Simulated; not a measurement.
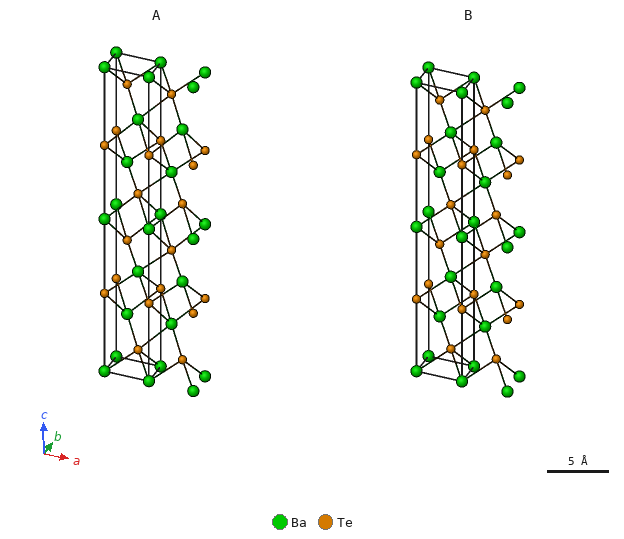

Two geometries of a crystal of BaTe (a generated structure, set up in R3m) (coarse preliminary run), drawn at one scale. One is the start of a relaxation, the other its converged end. Style: ball-and-stick. Shown: the larger cell on standard axes (3 times the calculation's cell), repeated 2 × 1 × 1 with one cell outlined, slightly off an axis.

These are results of DFT PBE, scalar-relativistic, plane waves, PAW, not measurements. Settings: plane-wave cutoff 420 eV; k-point mesh 6 × 6 × 6; occupations gaussian; smearing width 0.1 eV; no spin polarisation; cell and atoms relaxed; force threshold 0.04 eV/Å; at most 70 steps.

**Which one is relaxed?**

Structure B is the relaxed one. The largest move relative to the cell is that of a Te atom, 0.17 Å along +c. By element the largest moves are Te 0.17 Å, Ba 0.01 Å. Cell: a = b 4.878 → 4.994 Å (+2.4 %), c 25.886 → 24.581 Å (−5.0 %). Volume −0.5 %. Some distances before and after: Ba–Te 3.669 → 3.535 Å, Ba–Te 3.637 → 3.531 Å, Ba–Te 3.439 → 3.538 Å. Bond angles that change, for instance: Te–Ba–Te 83.3° → 89.9°, Ba–Te–Ba 83.3° → 89.9°, Te–Ba–Te 96.2° → 90.1°. Within 0.06 Å the space group is R-3m at the start and Fm-3m at the end; at a tighter tolerance small leftover displacements or strains of the cell lower it. Over 2 accepted moves (3 points after the start) the energy falls by 47.2 meV per atom. Largest force component: 0.79 eV/Å at the start, 0.03 eV/Å at the end. Pressure: −0.12 GPa at the start and −0.10 GPa at the end. At 1 point the geometry stayed and the basis and grid were re-selected for the new cell (energy shift of less than 0.05 meV per atom at most each time).

Run time: the PBE cell relaxation behind this (4 atoms in its input) took 57 s on one thread of Intel Xeon at 2.7 GHz, with a peak memory of 0.51 GiB. Launch command: `dft run input.yaml --threads 1 --pin off --max-ram 2560MiB --backend cpu --events-out ev --progress --plain --runs-dir out`. The host was shared with other jobs. The program was a development build.
